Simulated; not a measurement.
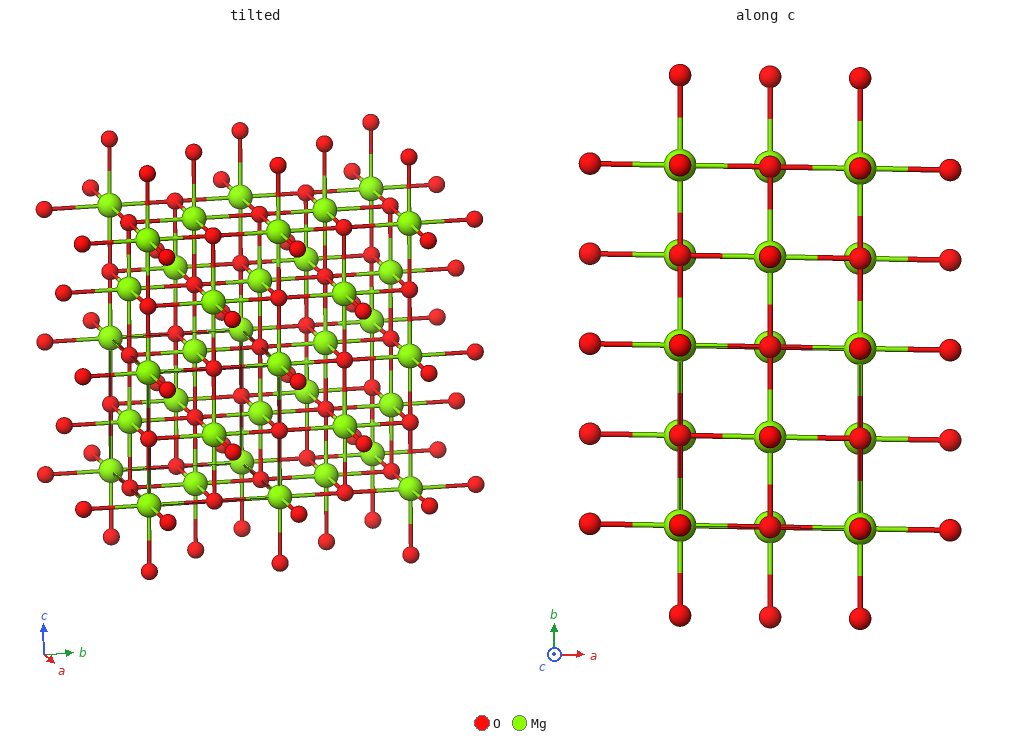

Ball-and-stick representation of a periodic structure, projected slightly off an axis and along the c axis. The picture spans 1×2×2 cells, one drawn cell (a repeat of the simulation cell) being drawn with solid lines. A few atoms beyond the faces are included.

MgO, a = 4.25 Å, b = 4.25 Å, c = 4.25 Å, α = 91.00°, β = 91.00°, γ = 91.00°.

Run with G0W0 on PBE, plane waves, PAW and these settings: E_cut = 420 eV, k-points about 0.42 Å⁻¹ apart, no spin polarisation.

Question: How large a gap does the method give, if there is one?

Answer: An insulator with a GW gap of 6.68 eV on the k-mesh; by the Kohn–Sham levels that the GW step starts from, with a gap of 4.35 eV, direct.

The model was built from a structure type filled with these elements by a generator (whether the compound takes this form wasn't checked). Earlier steps of the study may have refined or changed the cell and positions. A calculation with the program used it as input.

The run behind this (2 atoms in its input) took 5.6 s (wall time) on one NVIDIA H100 GPU, with 2 threads of AMD EPYC 7R13 (Zen 3). The host was shared, so the time is rough. The program was a development build.
